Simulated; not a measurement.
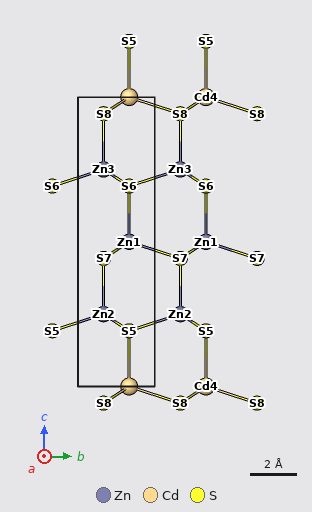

Starting structure of crystalline Zn3CdS4 (a generated structure, set up in P3m1) (coarse preliminary run). The picture is a ball-and-stick view of the cell of the calculation, repeated 1 × 2 × 1 with one cell outlined, seen along the a axis.

Method: DFT PBE, scalar-relativistic, plane waves, PAW.

Input
```yaml
crystal:
  lattice:
    - [3.85851566, 0.0, 0.0]
    - [-1.92925783, 3.34157258, 0.0]
    - [0.0, 0.0, 12.59607648]
  atoms:
    - { symbol: Zn, position: [0.33333333, 0.66666667, 0.5] }
    - { symbol: Zn, position: [0.66666667, 0.33333333, 0.25] }
    - { symbol: Zn, position: [0.66666667, 0.33333333, 0.75] }
    - { symbol: Cd, position: [0.33333333, 0.66666667, 0.0] }
    - { symbol: S, position: [0.33333333, 0.66666667, 0.1925] }
    - { symbol: S, position: [0.33333333, 0.66666667, 0.6925] }
    - { symbol: S, position: [0.66666667, 0.33333333, 0.4425] }
    - { symbol: S, position: [0.66666667, 0.33333333, 0.9425] }
basis:
  ecutwfc: 420
kpoints:
  mp_grid: { grid: [6, 6, 2] }
hamiltonian:
  xc: pbe
scf:
  occupations: { method: gaussian, width: 0.1 }
  lower_state_search: "off"
output:
  forces: true
  stress: true
  eigenvalues: true
relax:
  adjacent_minimum: "off"
  f_tol: 0.04
  max_steps: 70
  cell: { stress_tol: 0.4 }
```

Run as
```bash
dft run input.yaml --threads 1 --pin off --max-ram 2560MiB --backend cpu --events-out ev --progress --plain --runs-dir out
```

Where does the relaxation end?

Answer. The largest move relative to the cell is that of S8, 0.24 Å along −c. Largest moves by element: S 0.24 Å, Zn 0.16 Å, Cd 0.08 Å. Cell: a = b 3.859 → 3.921 Å (+1.6 %), c 12.596 → 12.965 Å (+2.9 %). Volume +6.3 %. Near-neighbour distances that change, for instance: Cd4–S8 2.342 → 2.502 Å, Cd4–S5 2.425 → 2.554 Å, Zn3–S8 2.425 → 2.352 Å, Zn1–S6 2.425 → 2.361 Å. Among the angles between lasting bonds that change: S8–Cd4–S8 110.9° → 103.1°, Cd4–S8–Cd4 110.9° → 103.1°, Zn3–S8–Cd4 108.0° → 115.2°. The space group stays P3m1 (No. 156). The energy falls by 65.0 meV per atom in 4 accepted moves (5 points after the start). Largest force component: 2 eV/Å at the start, 0.021 eV/Å at the end. The pressure goes from 5.68 to −0.05 GPa. At 1 point the geometry stayed and the basis and grid were re-selected for the new cell (energy shift of 0.5 meV per atom at most each time).

Final geometry:

```xyz
8
Lattice="3.9207 0.0000 0.0000 -1.9603 3.3954 0.0000 0.0000 0.0000 12.9654" Properties=species:S:1:pos:R:3 pbc="T T T"
Zn    0.0000    2.2636    6.5164
Zn    1.9603    1.1318    3.3973
Zn    1.9603    1.1318    9.6297
Cd    0.0000    2.2636    0.0835
S     0.0000    2.2636    2.6371
S     0.0000    2.2636    8.8771
S     1.9603    1.1318    5.7566
S     1.9603    1.1318   11.9820
```

After the run, drawn alike:

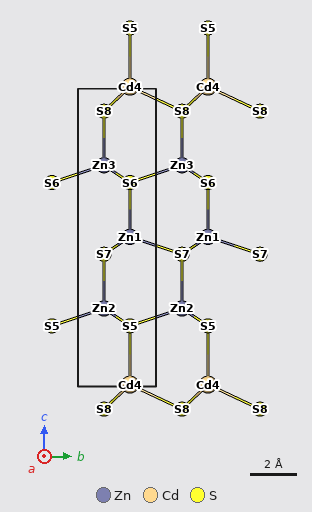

Cost: the PBE cell relaxation behind this (8 atoms in its input) took 75 s of wall time on one thread of Arm Neoverse V1, with a peak memory of 0.42 GiB. The host was shared with other jobs. The program was a development build.
